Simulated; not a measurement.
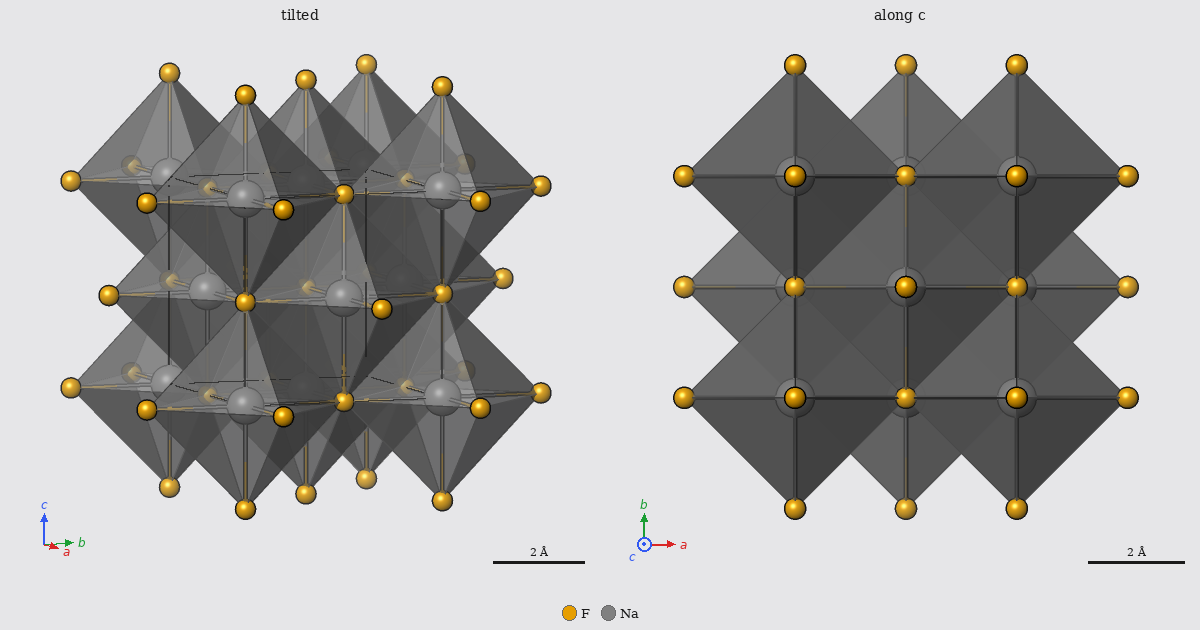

We look at a polyhedral model of the crystal slightly off an axis and along the c axis. Lines trace the edges of the drawn cell (a repeat of the simulation cell). Some neighbours outside the box are added.

NaF, a = 4.640 Å, b = 4.640 Å, c = 4.578 Å, α = 90.00°, β = 90.00°, γ = 90.00°. Strictly the space group is I4/mmm (No. 139, within 0.01 Å). It is a distorted form of a face-centred cubic structure, space group Fm-3m (No. 225) within 0.25 Å: rock salt (NaCl type). The model was built from a structure type filled with these elements by a generator (whether the compound takes this form wasn't checked). The cell was then strained or its atoms displaced on purpose. An electronic-structure calculation with the program was run on it.

This one geometry was computed with an electronic-structure code (DFT, plane waves, PAW) at three levels of theory: HSE06, PBE and r2SCAN. It was relaxed with r2SCAN and then strained.

> Which level gives the highest pressure at this volume, and what does that say about its equilibrium volume?

Highest: PBE (2.7 GPa), which points to the largest equilibrium volume. Lowest, with the smallest volume: r2SCAN (-0.8 GPa). Levels within 0.5 GPa of each other can't be told apart.

> How does the band gap change with the level of theory?

PBE: a gap of 6.37 eV, direct; r2SCAN: a gap of 7.19 eV, direct; HSE06: a gap of 8.54 eV, direct.

> Collect the results in a table.

| level | cutoff (eV) | k-mesh of the run's cell | gap (eV) | pressure (GPa) |
| --- | --- | --- | --- | --- |
| HSE06 | 420 | 6×6×6 | 8.54 | 0.6 |
| PBE | 420 | 10×10×10 | 6.37 | 2.7 |
| r2SCAN | 500 | 10×10×10 | 7.19 | -0.8 |

Gaps are taken on the k-mesh, the band path or extra points of each run.

Wall times with 2 atoms in the input: PBE single point, 0.77 s; r2SCAN single point, 1.5 s; HSE06 single point, 9.7 s. They ran on 4 threads of Arm Neoverse V1. Launch command: `dft run input.yaml --threads 4 --pin off --max-ram 4608MiB --backend cpu --events-out ev --progress --plain --runs-dir out`. Each time covers all that its run computed. The hosts were shared, so the times are rough. The program was a development build.
